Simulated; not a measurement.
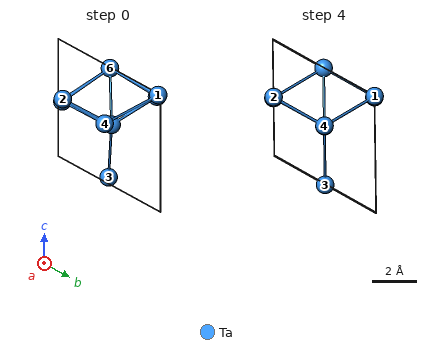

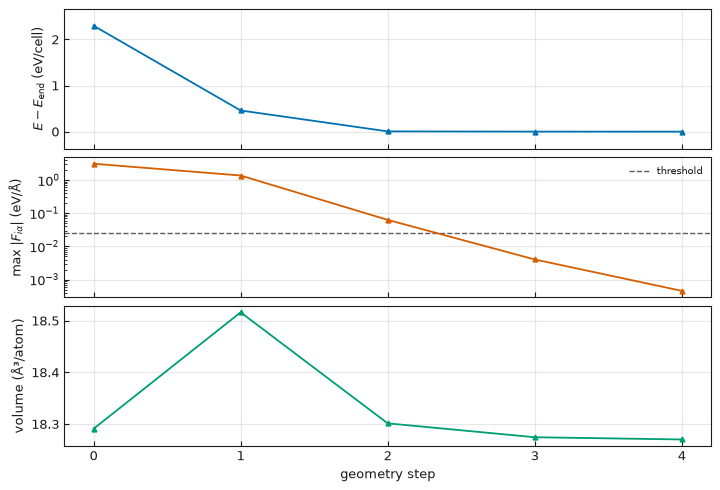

First and last geometry of a relaxation of solid Ta (a generated structure, set up in P1) (coarse preliminary run), with the history of the run. Style: ball-and-stick. Shown: the cell of the calculation, reduced to other axes, along the a axis. Lengths and directions refer to the drawn axes.

Computed with an electronic-structure code, DFT PBE, scalar-relativistic, plane waves, PAW. (plane-wave cutoff 420 eV; k-point mesh 6 × 6 × 6; occupations gaussian; smearing width 0.2 eV; no spin polarisation; cell and atoms relaxed; force threshold 0.025 eV/Å; at most 60 steps)

Question: Did the run converge, and what did it change?

Answer: The run was cut off at its time limit before it had confirmed the relaxation, so the last structure need not be the relaxed one. A Ta atom moves most relative to the cell: 0.37 Å roughly along [−1 0 −1]. Cell: a 5.650 → 5.747 Å (+1.7 %), b 5.721 → 5.747 Å (+0.5 %), c 5.798 → 5.748 Å (−0.9 %), α 108.5° → 109.5°, β 109.8° → 109.5°, γ 108.9° → 109.5°. Volume −0.1 %. Among the contacts that change: Ta–Ta 2.434 → 2.874 Å, Ta–Ta 3.296 → 2.874 Å, Ta–Ta 3.693 → 3.318 Å, Ta–Ta 2.948 → 3.318 Å. The space group (tolerance 0.01 Å) goes from P1 (No. 1) to Im-3m (No. 229). The energy falls by 2.299 eV per cell of the calculation in 4 geometry steps. The largest force component goes from 3.1 to 0.00046 eV/Å. Pressure: 5.71 GPa at the start and −0.01 GPa at the end.

```
step  E − E(0), meV/atom  largest force component, eV/Å  pressure, GPa  volume, Å³/atom
   0                0.00                         3.1303           5.71           18.291
   1             -229.89                         1.3792          -1.14           18.516
   2             -286.58                         0.0632          -0.29           18.301
   3             -287.21                         0.0040          -0.05           18.275
   4             -287.33                         0.0005          -0.01           18.270
```

Cost: the PBE cell relaxation behind this (8 atoms in its input) was stopped at its time limit after 9.8 min of wall time on one thread of Arm Neoverse V2, with a peak memory of 0.88 GiB. The command was `dft run input.yaml --threads 1 --pin off --max-ram 2560MiB --backend cpu --events-out ev --progress --plain --runs-dir out`. The host was shared, and the program was a development build.
